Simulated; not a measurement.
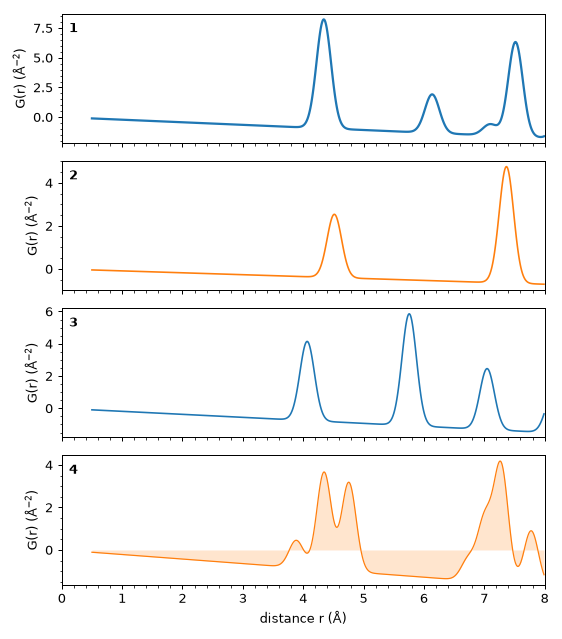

Computed X-ray G(r), with each pair weighted by the product of the atomic numbers (X-ray weights at Q = 0) and a uniform peak width σ = 0.12 Å.

Candidate structures:

A. 
```
CELL_PARAMETERS angstrom
7.78100 0.00000 0.00000
0.00000 7.78100 0.00000
0.00000 0.00000 7.78100
ATOMIC_POSITIONS crystal
Ba 0.00000 0.00000 0.00000
Ba 0.50000 0.50000 0.50000
Ba 0.25000 0.00000 0.50000
Ba 0.75000 0.00000 0.50000
Ba 0.50000 0.25000 0.00000
Ba 0.50000 0.75000 0.00000
Ba 0.00000 0.50000 0.25000
Ba 0.00000 0.50000 0.75000
```

B. 
```xyz
2
Lattice="4.3404 0.0000 0.0000 -2.1702 3.7589 0.0000 0.0000 0.0000 7.1012" Properties=species:S:1:pos:R:3 pbc="T T T"
Ba    0.0000    2.5059    1.7753
Ba    2.1702    1.2530    5.3259
```

C. 
```
Ba
1.0
    10.42939    0.00000    0.00000
     0.00000   10.42939    0.00000
     0.00000    0.00000   10.42939
Ba
8
Direct
  0.75000 0.75000 0.75000
  0.00000 0.50000 0.00000
  0.75000 0.25000 0.25000
  0.00000 0.00000 0.50000
  0.25000 0.75000 0.25000
  0.50000 0.50000 0.50000
  0.25000 0.25000 0.75000
  0.50000 0.00000 0.00000
```

D. 
```
CELL_PARAMETERS angstrom
4.07163 0.00000 0.00000
0.00000 4.07163 0.00000
0.00000 0.00000 4.07163
ATOMIC_POSITIONS crystal
Ba 0.00000 0.00000 0.00000
```

Origins: A, the end point of a relaxation with DFT, PBEsol, plane waves (420 eV) with PAW, scalar-relativistic; the starting structure was generated, so it need not be a known form of this composition; B, coordinates from a relaxation with DFT, PBEsol, plane waves (420 eV) with PAW, scalar-relativistic; the starting structure was generated, so it need not be a known form of this composition; C, the input geometry of an electronic-structure calculation (not necessarily at equilibrium); the starting structure was generated, so it need not be a known form of this composition; D, the input geometry of an electronic-structure calculation (not necessarily at equilibrium); the starting structure was generated, so it need not be a known form of this composition.

Match each curve to its structure.

Answer. curve 1 is B (Ba, first clear peaks at 4.34 Å (Ba–Ba) and 6.14 Å (Ba–Ba)); curve 2 is C (Ba, first clear peaks at 4.52 Å (Ba–Ba) and 7.37 Å (Ba–Ba)); curve 3 is D (Ba, first clear peaks at 4.07 Å (Ba–Ba) and 5.76 Å (Ba–Ba)); curve 4 is A (Ba, first clear peaks at 3.89 Å (Ba–Ba) and 4.35 Å (Ba–Ba)).

Timing: 4 timed runs behind this took 2 to 24 s of wall time each, on 2 to 4 threads of Arm Neoverse V1 or Intel Xeon 6975P-C (Granite Rapids), where recorded. Launch command of the longest: `dft run input.yaml --threads 4 --pin off --max-ram 8192MiB --backend cpu --events-out ev --progress --plain --runs-dir out`. Some hosts were shared with other jobs. The program was a development build.
